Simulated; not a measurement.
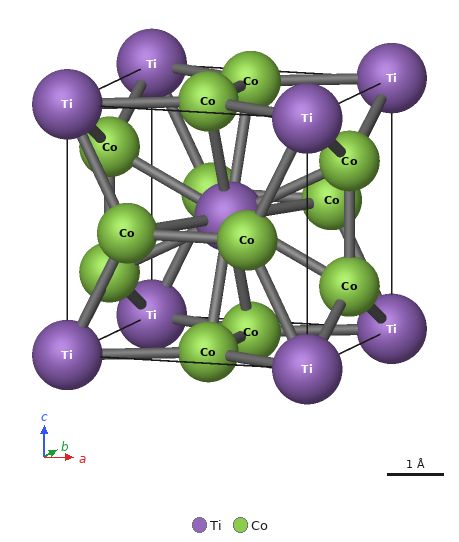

Fig. 1: The input geometry (ball-and-stick view of the cell of the calculation, seen slightly off an axis). An atom can appear more than once, as a periodic image.

**Geometry relaxation of TiCo3 (part 1 of 3)**

The run: geometry relaxation of TiCo3 (Pm-3n, 8 atoms in the cell). Method and program: DFT r2SCAN, scalar-relativistic, plane waves, PAW, spin-polarised.

The structure was made by swapping elements on the sites of another compound; it need not be a known phase. It belongs to a series of runs on one base structure; here: A15 type (Pm-3n, No. 223). Figures and captions count atoms from 1; the log counts them from 0 in places.

**Input**
```yaml
crystal:
  lattice:
    - [4.596473359, 0.0, 0.0]
    - [0.0, 4.596473359, 0.0]
    - [0.0, 0.0, 4.596473359]
  atoms:
    - { symbol: Ti, position: [0.0, 0.0, 0.0], spin: -0.41 }
    - { symbol: Ti, position: [0.5, 0.5, 0.5], spin: -0.41 }
    - { symbol: Co, position: [0.0, 0.5, 0.25], spin: 2.02 }
    - { symbol: Co, position: [0.0, 0.5, 0.75], spin: 2.02 }
    - { symbol: Co, position: [0.25, 0.0, 0.5], spin: 2.02 }
    - { symbol: Co, position: [0.75, 0.0, 0.5], spin: 2.02 }
    - { symbol: Co, position: [0.5, 0.75, 0.0], spin: 2.02 }
    - { symbol: Co, position: [0.5, 0.25, 0.0], spin: 2.02 }
basis:
  ecutwfc: 500
kpoints:
  mp_grid: { grid: [8, 8, 8] }
hamiltonian:
  xc: r2scan
scf:
  occupations: { method: gaussian, width: 0.1 }
output:
  forces: true
  stress: true
  eigenvalues: true
  populations: true
  write_density: true
  write_potential: true
  elf: true
  volumetric_format: npy
magnetization:
  spin_polarized: true
relax:
  adjacent_minimum: "off"
  f_tol: 0.01
  max_steps: 80
  cell: { stress_tol: 0.05 }
```

Launched with:
```bash
dft run input.yaml --threads 1 --pin off --max-ram 3072MiB --backend cpu --events-out ev --progress --plain --runs-dir out
```

**The program's output**
```
Engine: dft, aarch64-unknown-linux-gnu
Pseudopotentials: kind: paw
Pseudopotential: Ti, paw, valence charge 12, recommended cutoff 500 eV (meta_gga), Ti.paw
Pseudopotential: Co, paw, valence charge 17, recommended cutoff 500 eV (meta_gga), Co.paw
Functional definition: r2SCAN
  parameter k0 = 0.174
  parameter k1 = 0.065
  parameter a1 = 4.9479
  exchange = r2scan_x(k0 = k0, k1 = k1, a1 = a1)
  correlation = r2scan_c
Crystal: 8 atoms, lattice volume = 97.112 Å³
Basis set: ecut = 500 eV, 2517 PW (Γ), exchange–correlation on 144×144×144 points (64 copies of the dense FFT grid, shifted against one another)
Bands: 84, of which v1, the nominal top of the filled ones, is band 63 counted from 1 (62 counted from 0)
Symmetry: 48 space group operations
Space group: Pm-3n (ITA 223), of the structure as read, at distance tolerance 4.6e-5 Å
Magnetic group: BNS 223.104 (UNI 1606), of the structure as read, at distance tolerance 4.6e-5 Å
k-points: 35 of 512
Non-local potential: Ti, projectors of the file, l = 0: 3, l = 1: 2, l = 2: 3, l = 3: 1
Non-local potential: Co, projectors of the file, l = 0: 3, l = 1: 2, l = 2: 3, l = 3: 1
PAW form: soft (Blöchl's): semilocal exchange-correlation on the pseudo side does not see the compensation charge
PAW frozen core: Ti, regenerated for the run's functional (the file was generated under x = pbe(κ = 0.804, μ = 0.2195149727645171), c = pbe(β = 0.06672455060314922))
PAW frozen core: Co, regenerated for the run's functional (the file was generated under x = pbe(κ = 0.804, μ = 0.2195149727645171), c = pbe(β = 0.06672455060314922))
PAW one-centre angular grid: Ti, 590 points (default); XC on 160 Gauss nodes
PAW one-centre angular grid: Co, 590 points (default); XC on 160 Gauss nodes
Initial density: superposition of atomic densities (chi_scale 0.1, normalization cell)
Starting moments: Σ|m| = 12.94 μB on 8 of 8 sites
Initial wavefunctions: pseudopotential atomic-orbital guess
Functional: x = r2scan, c = r2scan; τ floored in thin density (d = 2e-4 eV/Å³)
SCF iter   1: F=—  HF=-35796.286957 eV  |F-HF|=—  |Δ(HF+E_count)|=         —  Δρ=6.83e-2 (↑3.13e-2 ↓6.83e-2)  dr2=5.88e0  dr2_τ=5.46e-2  dr2_m=4.83e-1  M=10.046 μB ∫|m|=12.692 μB  β_m=1.00  ethr=3.10e-3  ⟨swp⟩=5.8  Hψ=17625  notcnv=0  defer=45
Mixer restart at iter 1: flushing history
preconditioner: auto → Kerker (q_TF=auto, 2.849 Å⁻¹)  [metal: Δε(μ)=0.003 eV  Ē_g=6.793 eV  σ=0.100 eV  W_gap=0.02  n_scr=32 (ndim 8)  ℏωp=29.7 eV  f_vac=0.000  D(μ)=8.38/eV (n_scr^D=92)]
spin=Collinear: Kerker preconditioning applied to the charge; magnetization (m = ρ↑ − ρ↓) channel mixes plain (no charge-response kernel on spin).
SCF iter   2: F=—  HF=-35795.391827 eV  |F-HF|=—  |Δ(HF+E_count)|=   8.95e-1  Δρ=2.52e-2 (↑1.84e-2 ↓2.52e-2)  dr2=1.61e0  dr2_τ=3.85e-2  dr2_m=6.09e-2  M=9.901 μB ∫|m|=13.065 μB  β_m=1.00  ethr=3.10e-3  ⟨swp⟩=2.5  Hψ=9781  notcnv=0  defer=716  κ⁻¹=1.0e0(r=1)
SCF iter   3: F=—  HF=-35796.834734 eV  |F-HF|=—  |Δ(HF+E_count)|=    1.44e0  Δρ=1.60e-2 (↑1.36e-2 ↓1.60e-2)  dr2=8.37e-1  dr2_τ=4.37e-3  dr2_m=4.45e-3  M=9.752 μB ∫|m|=13.077 μB  β_m=1.00  ethr=1.28e-3  ⟨swp⟩=2.0  Hψ=6844  notcnv=0  defer=711  κ⁻¹=5.1e-2(r=2)
SCF iter   4: F=—  HF=-35798.464117 eV  |F-HF|=—  |Δ(HF+E_count)|=    1.63e0  Δρ=8.83e-3 (↑7.92e-3 ↓8.83e-3)  dr2=2.56e-1  dr2_τ=9.86e-4  dr2_m=4.11e-4  M=9.583 μB ∫|m|=12.890 μB  β_m=1.00  ethr=6.64e-4  ⟨swp⟩=2.4  Hψ=9033  notcnv=0  defer=712  κ⁻¹=2.2e-2(r=3)
SCF iter   5: F=—  HF=-35798.992295 eV  |F-HF|=—  |Δ(HF+E_count)|=         —  Δρ=6.13e-3 (↑4.19e-3 ↓6.13e-3)  dr2=8.33e-2  dr2_τ=7.22e-4  dr2_m=3.18e-3  M=9.409 μB ∫|m|=12.575 μB  β_m=1.00  ethr=2.03e-4  ⟨swp⟩=2.3  Hψ=9381  notcnv=0  defer=690
Mixer restart at iter 5: flushing history
SCF iter   6: F=—  HF=-35799.010525 eV  |F-HF|=—  |Δ(HF+E_count)|=   1.82e-2  Δρ=4.26e-3 (↑3.63e-3 ↓4.26e-3)  dr2=5.27e-2  dr2_τ=4.68e-4  dr2_m=3.18e-4  M=9.398 μB ∫|m|=12.542 μB  β_m=1.00  ethr=6.61e-5  ⟨swp⟩=2.0  Hψ=6381  notcnv=0  defer=694  κ⁻¹=1.0e0(r=1)
SCF iter   7: F=—  HF=-35799.037729 eV  |F-HF|=—  |Δ(HF+E_count)|=   2.72e-2  Δρ=1.94e-3 (↑1.31e-3 ↓1.94e-3)  dr2=5.05e-3  dr2_τ=1.02e-4  dr2_m=3.42e-4  M=9.388 μB ∫|m|=12.510 μB  β_m=1.00  ethr=4.18e-5  ⟨swp⟩=2.0  Hψ=9242  notcnv=0  defer=695  κ⁻¹=2.4e-2(r=2)
SCF iter   8: F=—  HF=-35799.041450 eV  |F-HF|=—  |Δ(HF+E_count)|=   3.72e-3  Δρ=1.59e-3 (↑1.26e-3 ↓1.59e-3)  dr2=4.23e-3  dr2_τ=1.02e-4  dr2_m=4.86e-5  M=9.393 μB ∫|m|=12.538 μB  β_m=1.00  ethr=4.01e-6  ⟨swp⟩=1.0  Hψ=5968  notcnv=0  defer=695  κ⁻¹=2.1e-3(r=3)
SCF iter   9: F=—  HF=-35799.043827 eV  |F-HF|=—  |Δ(HF+E_count)|=   2.38e-3  Δρ=8.36e-4 (↑6.52e-4 ↓8.36e-4)  dr2=9.49e-4  dr2_τ=1.92e-5  dr2_m=9.24e-5  M=9.404 μB ∫|m|=12.593 μB  β_m=1.00  ethr=3.36e-6  ⟨swp⟩=2.0  Hψ=10909  notcnv=0  defer=695  κ⁻¹=9.4e-4(r=4)
SCF iter  10: F=—  HF=-35799.045278 eV  |F-HF|=—  |Δ(HF+E_count)|=   1.45e-3  Δρ=4.88e-4 (↑3.09e-4 ↓4.88e-4)  dr2=1.82e-4  dr2_τ=7.07e-6  dr2_m=3.33e-5  M=9.404 μB ∫|m|=12.583 μB  β_m=1.00  ethr=7.54e-7  ⟨swp⟩=2.0  Hψ=8601  notcnv=0  defer=695  κ⁻¹=8.7e-4(r=5)
SCF iter  11: F=—  HF=-35799.045844 eV  |F-HF|=—  |Δ(HF+E_count)|=   5.66e-4  Δρ=1.71e-4 (↑1.51e-4 ↓1.71e-4)  dr2=4.89e-5  dr2_τ=9.73e-7  dr2_m=4.66e-7  M=9.401 μB ∫|m|=12.561 μB  β_m=1.00  ethr=1.44e-7  ⟨swp⟩=2.0  Hψ=10312  notcnv=0  defer=695  κ⁻¹=1.7e-4(r=6)
SCF iter  12: F=—  HF=-35799.045908 eV  |F-HF|=—  |Δ(HF+E_count)|=   6.39e-5  Δρ=1.28e-4 (↑9.35e-5 ↓1.28e-4)  dr2=3.20e-5  dr2_τ=3.93e-7  dr2_m=4.17e-7  M=9.400 μB ∫|m|=12.559 μB  β_m=1.00  ethr=3.88e-8  ⟨swp⟩=2.0  Hψ=7990  notcnv=0  defer=695  κ⁻¹=3.1e-5(r=7)
SCF iter  13: F=—  HF=-35799.045922 eV  |F-HF|=—  |Δ(HF+E_count)|=   1.43e-5  Δρ=7.23e-5 (↑6.84e-5 ↓7.23e-5)  dr2=7.00e-6  dr2_τ=1.83e-7  dr2_m=2.34e-7  M=9.398 μB ∫|m|=12.556 μB  β_m=1.00  ethr=2.54e-8  ⟨swp⟩=2.0  Hψ=10309  notcnv=0  defer=695  κ⁻¹=4.0e-6(r=8)
SCF iter  14: F=—  HF=-35799.045940 eV  |F-HF|=—  |Δ(HF+E_count)|=   1.79e-5  Δρ=2.66e-5 (↑2.66e-5 ↓1.79e-5)  dr2=1.00e-6  dr2_τ=1.57e-8  dr2_m=2.86e-8  M=9.399 μB ∫|m|=12.557 μB  β_m=1.00  ethr=5.56e-9  ⟨swp⟩=2.0  Hψ=10322  notcnv=0  defer=695  κ⁻¹=8.5e-7(r=8)
SCF iter  15: F=—  HF=-35799.045940 eV  |F-HF|=—  |Δ(HF+E_count)|=   1.44e-7  Δρ=2.65e-5 (↑1.75e-5 ↓2.65e-5)  dr2=1.12e-6  dr2_τ=1.28e-8  dr2_m=2.39e-8  M=9.399 μB ∫|m|=12.556 μB  β_m=1.00  ethr=7.97e-10  ⟨swp⟩=2.2  Hψ=7938  notcnv=0  defer=695  κ⁻¹=1.9e-5(r=8)
SCF iter  16: F=—  HF=-35799.045940 eV  |F-HF|=—  |Δ(HF+E_count)|=   2.48e-7  Δρ=5.22e-6 (↑5.22e-6 ↓3.93e-6)  dr2=2.38e-8  dr2_τ=1.38e-9  dr2_m=5.35e-9  M=9.399 μB ∫|m|=12.557 μB  β_m=1.00  ethr=7.97e-10  ⟨swp⟩=2.0  Hψ=8336  notcnv=0  defer=695  κ⁻¹=4.9e-6(r=8)
SCF iter  17: F=—  HF=-35799.045940 eV  |F-HF|=—  |Δ(HF+E_count)|=   1.07e-7  Δρ=2.15e-6 (↑2.15e-6 ↓2.02e-6)  dr2=5.91e-9  dr2_τ=2.90e-10  dr2_m=1.05e-9  M=9.399 μB ∫|m|=12.556 μB  β_m=1.00  ethr=1.89e-11  ⟨swp⟩=2.0  Hψ=10313  notcnv=0  defer=695  κ⁻¹=5.0e-6(r=8)
SCF iter  18: F=—  HF=-35799.045940 eV  |F-HF|=—  |Δ(HF+E_count)|=  3.93e-10  Δρ=1.81e-6 (↑1.45e-6 ↓1.81e-6)  dr2=3.56e-9  dr2_τ=9.18e-11  dr2_m=2.94e-10  M=9.399 μB ∫|m|=12.556 μB  β_m=1.00  ethr=4.69e-12  ⟨swp⟩=2.0  Hψ=9144  notcnv=0  defer=695  κ⁻¹=9.6e-7(r=8)
SCF iter  19: F=-35799.045940 eV  HF=-35799.045940 eV  |F-HF|=4.87e-10  |Δ(HF+E_count)|=   2.60e-8  Δρ=1.14e-6 (↑6.45e-7 ↓1.14e-6)  dr2=1.20e-9  dr2_τ=1.71e-11  dr2_m=1.86e-10  M=9.399 μB ∫|m|=12.556 μB  ethr=2.83e-12  ⟨swp⟩=11.3  Hψ=35898  notcnv=0
SCF 1 converged in 19 iterations: F = -35799.045940 eV  dr2 = 1.20e-9
  greatest PAW one-centre occupation: 1.004 electrons in one spin orbital (limit 2), on the Co atom at site 5 (counted from 0), in its partial waves of l = 1
relax step   1: F+E_penalty+E_count = -35799.04594004 eV  Δ(F+E_penalty+E_count) = +0.000e0 eV  max|allowed force component| = 9.259e-17 eV/Å  Δτ_max = 0.0000 Å  P = -0.352 GPa  Ω = 97.112 Å³  (19 SCF iters, dr2 threshold 1.00e-7 eV, accepted)
Crystal: 8 atoms, lattice volume = 96.977 Å³
Initial density: handed on by an earlier stage of this run
Starting moments: Σ|m| = 12.94 μB on 8 of 8 sites; this step starts from the density that it was given
Initial wavefunctions: those handed on with the density
iter 1 solved again at ethr=6.98e-8 eV; its pass at ethr=3.10e-3 eV (dr2=8.79e-5 eV) is discarded
SCF iter   1: F=—  HF=-35799.045931 eV  |F-HF|=—  |Δ(HF+E_count)|=         —  Δρ=2.94e-4 (↑2.94e-4 ↓1.83e-4)  dr2=1.25e-4  dr2_τ=1.02e-4  dr2_m=7.02e-6  M=9.399 μB ∫|m|=12.547 μB  β_m=1.00  ethr=6.98e-8  ⟨swp⟩=2.0  Hψ=22410  notcnv=0
preconditioner: auto → Kerker (q_TF=auto, 1.954 Å⁻¹)  [metal: Δε(μ)=0.005 eV  Ē_g=6.630 eV  σ=0.100 eV  W_gap=0.03  n_scr=18 (ndim 8)  ℏωp=29.7 eV  f_vac=0.000  D(μ)=7.81/eV (n_scr^D=80)]
spin=Collinear: Kerker preconditioning applied to the charge; magnetization (m = ρ↑ − ρ↓) channel mixes plain (no charge-response kernel on spin).
SCF iter   2: F=—  HF=-35799.046188 eV  |F-HF|=—  |Δ(HF+E_count)|=   2.57e-4  Δρ=6.81e-5 (↑6.81e-5 ↓4.48e-5)  dr2=4.99e-6  dr2_τ=7.30e-7  dr2_m=6.59e-7  M=9.399 μB ∫|m|=12.548 μB  β_m=1.00  ethr=6.98e-8  ⟨swp⟩=2.0  Hψ=10313  notcnv=0  κ⁻¹=1.0e0(r=1)
SCF iter   3: F=—  HF=-35799.046202 eV  |F-HF|=—  |Δ(HF+E_count)|=   1.33e-5  Δρ=3.99e-5 (↑2.96e-5 ↓3.99e-5)  dr2=1.75e-6  dr2_τ=7.17e-8  dr2_m=8.53e-8  M=9.399 μB ∫|m|=12.547 μB  β_m=1.00  ethr=3.96e-9  ⟨swp⟩=2.0  Hψ=7744  notcnv=0  κ⁻¹=1.1e-2(r=2)
SCF iter   4: F=—  HF=-35799.046214 eV  |F-HF|=—  |Δ(HF+E_count)|=   1.27e-5  Δρ=3.26e-5 (↑1.78e-5 ↓3.26e-5)  dr2=6.82e-7  dr2_τ=3.84e-8  dr2_m=1.02e-7  M=9.398 μB ∫|m|=12.547 μB  β_m=1.00  ethr=1.39e-9  ⟨swp⟩=2.0  Hψ=7844  notcnv=0  κ⁻¹=1.2e-3(r=3)
SCF iter   5: F=—  HF=-35799.046227 eV  |F-HF|=—  |Δ(HF+E_count)|=   1.26e-5  Δρ=2.31e-5 (↑1.33e-5 ↓2.31e-5)  dr2=5.78e-7  dr2_τ=8.23e-9  dr2_m=3.30e-8  M=9.398 μB ∫|m|=12.546 μB  β_m=1.00  ethr=5.41e-10  ⟨swp⟩=2.0  Hψ=10309  notcnv=0  κ⁻¹=3.6e-5(r=4)
SCF iter   6: F=—  HF=-35799.046236 eV  |F-HF|=—  |Δ(HF+E_count)|=   8.52e-6  Δρ=1.27e-5 (↑7.20e-6 ↓1.27e-5)  dr2=1.82e-7  dr2_τ=3.16e-9  dr2_m=1.39e-8  M=9.397 μB ∫|m|=12.545 μB  β_m=1.00  ethr=4.59e-10  ⟨swp⟩=2.0  Hψ=9468  notcnv=0  κ⁻¹=1.0e-5(r=5)
SCF iter   7: F=—  HF=-35799.046239 eV  |F-HF|=—  |Δ(HF+E_count)|=   3.56e-6  Δρ=6.47e-6 (↑2.63e-6 ↓6.47e-6)  dr2=3.05e-8  dr2_τ=4.77e-10  dr2_m=1.00e-8  M=9.397 μB ∫|m|=12.544 μB  β_m=1.00  ethr=1.44e-10  ⟨swp⟩=2.0  Hψ=10311  notcnv=0  κ⁻¹=2.2e-6(r=6)
SCF iter   8: F=—  HF=-35799.046240 eV  |F-HF|=—  |Δ(HF+E_count)|=   9.72e-7  Δρ=3.60e-6 (↑1.66e-6 ↓3.60e-6)  dr2=1.12e-8  dr2_τ=3.88e-10  dr2_m=1.61e-9  M=9.397 μB ∫|m|=12.544 μB  β_m=1.00  ethr=2.42e-11  ⟨swp⟩=2.0  Hψ=10223  notcnv=0  κ⁻¹=8.7e-7(r=7)
SCF iter   9: F=—  HF=-35799.046241 eV  |F-HF|=—  |Δ(HF+E_count)|=   5.66e-7  Δρ=1.50e-6 (↑6.75e-7 ↓1.50e-6)  dr2=1.64e-9  dr2_τ=2.73e-11  dr2_m=4.77e-10  M=9.397 μB ∫|m|=12.543 μB  β_m=1.00  ethr=8.91e-12  ⟨swp⟩=2.4  Hψ=10433  notcnv=0  κ⁻¹=8.7e-7(r=8)
SCF iter  10: F=—  HF=-35799.046241 eV  |F-HF|=—  |Δ(HF+E_count)|=   7.71e-8  Δρ=7.82e-7 (↑5.33e-7 ↓7.82e-7)  dr2=9.58e-10  dr2_τ=1.75e-11  dr2_m=1.11e-10  M=9.397 μB ∫|m|=12.543 μB  β_m=1.00  ethr=1.30e-12  ⟨swp⟩=2.4  Hψ=10515  notcnv=0  κ⁻¹=1.8e-6(r=8)
SCF iter  11: F=-35799.046241 eV  HF=-35799.046241 eV  |F-HF|=1.71e-7  |Δ(HF+E_count)|=   3.89e-8  Δρ=1.07e-5 (↑4.01e-6 ↓1.07e-5)  dr2=2.03e-7  dr2_τ=7.74e-10  dr2_m=1.07e-8  M=9.397 μB ∫|m|=12.543 μB  ethr=1.00e-12  ⟨swp⟩=4.2  Hψ=27017  notcnv=0
SCF 2 converged in 11 iterations: F = -35799.046241 eV  dr2 = 2.03e-7
relax step   2: F+E_penalty+E_count = -35799.04624058 eV  Δ(F+E_penalty+E_count) = -3.005e-4 eV  max|allowed force component| = 5.562e-17 eV/Å  Δτ_max = 0.0000 Å  P = -0.091 GPa  Ω = 96.977 Å³  energy of the carried Pulay correction = +1.134e-4 eV  (11 SCF iters, dr2 threshold 3.10e-7 eV, accepted)
Crystal: 8 atoms, lattice volume = 96.930 Å³
iter 1 solved again at ethr=8.35e-9 eV; its pass at ethr=3.10e-3 eV (dr2=1.05e-5 eV) is discarded
```

Time and hardware: a run of the r2SCAN cell relaxation behind this (8 atoms in its input) needed 16 min of wall time on one thread of Arm Neoverse N1, with a peak memory of 0.98 GiB. The host was shared with other jobs. The program was a development build.
